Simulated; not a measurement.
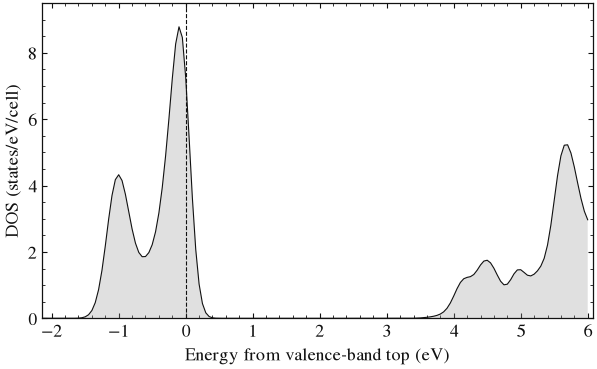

Density of states. Energies are counted from the top of the valence band. The curve is built from the levels of the k mesh with Gaussians 0.3 eV wide, which also blur the band edges.

The input:

```
crystal:
  lattice:
    - [0.0168897411, 3.2795613712, 3.2795613712]
    - [3.2795613712, 0.0168897411, 3.2795613712]
    - [3.2964511122, 3.2964511122, -1.0e-10]
  atoms:
    - { symbol: Ca, position: [0.0010915054, 0.0010915054, -0.0010915054] }
    - { symbol: Se, position: [0.2489084946, 0.2489084946, 0.2510915054] }
kpoints:
  mp_grid: { grid: [6, 6, 6] }
  band_path:
    path:
      - [0.0, 0.0, 0.0]
      - [-0.5, -0.5, 0.0]
      - [-0.375, -0.375, 0.25]
      - [-0.375, 0.0, 0.375]
      - [0.0, 0.0, 0.5]
      - [-0.5, -0.25, 0.25]
      - [-0.2625, 0.0, 0.2625]
    npoints: 1
hamiltonian:
  xc: r2scan
scf:
  occupations: { method: fixed }
  n_extra_bands: 4
output:
  forces: true
  stress: true
  eigenvalues: true
```

### Metal or insulator, going by the density of states?

There is a gap; over the k points computed it is 3.68 eV (indirect; the smallest direct gap is 3.77 eV).

### How wide is the upper valence band?

The upper group of valence states starts about 1.3 eV under the valence-band top, with a gap beneath it; it holds about 6 electrons a cell.

### Where is the tallest peak of the filled states in the window?

Within the window shown, the tallest peak of the filled states lies 0.1 eV under the valence-band top, at about 8.8 states per eV and cell.

Cost: the r2SCAN single point behind this (2 atoms in its input) took 4.8 s (wall time) on 4 threads (processor not recorded). The program was a development build.
